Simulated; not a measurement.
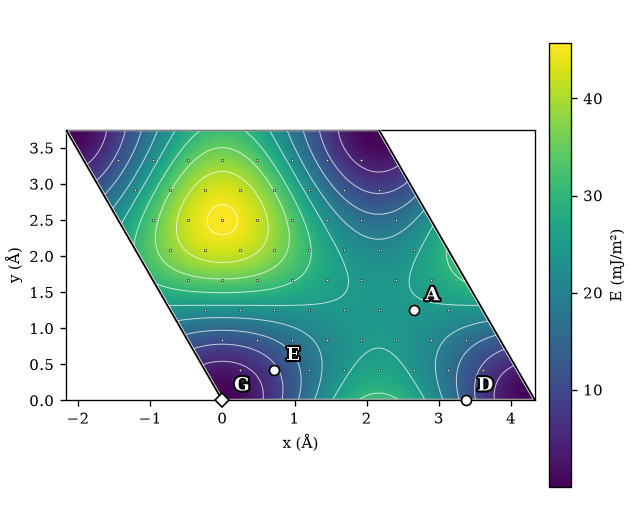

A bilayer of two InAs sheets of the honeycomb type (4 atoms in the cell). The upper layer of a bilayer is slid over the lower one; relaxed at each slide: nothing; the origin of the map has As4 above In1; the distance between the facing planes is held at 4.34 Å. Places are given modulo a cell vector. The map is drawn in real space over the plane of the slide. The grid has 9 × 9 points; 19 points were computed and 62 follow by symmetry. All energies are given in mJ/m² relative to the lowest grid point. At a held distance the lowest stacking need not be the one that binds best once the distance relaxes. The calculation used DFT PBE+D3(BJ), scalar-relativistic, plane waves, PAW. Settings: cutoff 420 eV, k-mesh 6×6×1, gaussian smearing 0.05 eV, no spin polarisation.

The picture shows a smooth colour map with a few white contour lines, dots at the grid points, the outline of one cell of the plane, lettered points. Between grid points the surface is interpolated.

### Is E the lowest point of the computed grid?

No. E lies 9.1 mJ/m² above the lowest grid point, which is at (0/9, 0/9) of the cell vectors.

### What kind of point is each of D, E, G: minimum, saddle, maximum or slope?

D: on a slope; E: on a slope; G: minimum. (In these two coordinates alone; a stationary point may lie a little off the grid point.)

### Rank the lettered points by energy, lowest first.

G (0.0 mJ/m²), E (9.1 mJ/m²), D (13.0 mJ/m²), A (24.3 mJ/m²).

PAW datasets: the set soft_1.

Cost: the run behind this (4 atoms in its input) took 4.5 min on one thread of Arm Neoverse V2. Launch command: `dft run input.yaml --threads 1 --pin off --max-ram 3072MiB --backend cpu --events-out ev --progress --plain --runs-dir out`. The host was shared, and the program was a development build.
